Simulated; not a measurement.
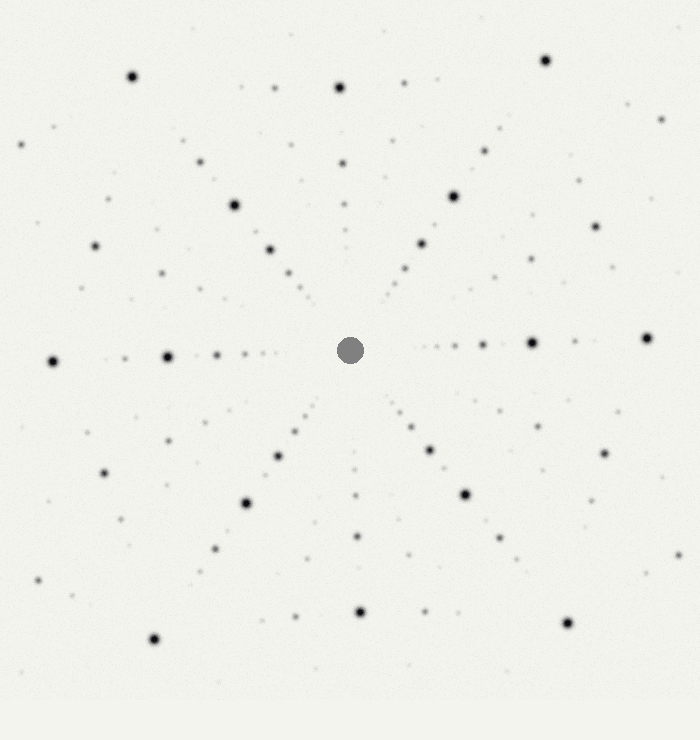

Simulated back-reflection Laue pattern (white X-rays, 0.45 to 2.2 Å, flat plate covering ±45° about the beam, kinematic intensities, seen from the source).

> Which symmetry elements lie along the beam?

2mm: a twofold axis with two mirror lines.

The crystal is As, space group I4/mmm (No. 139), a = 2.70 Å, c = 5.19 Å. Structure: the end point of a relaxation with DFT PBEsol, scalar-relativistic, plane waves, PAW; the starting structure was generated, so it need not be a known form of this composition.

The direction [110] points towards the source.

The PBEsol cell relaxation behind this took 2 min of wall time on one thread (processor not recorded). The program was a development build.
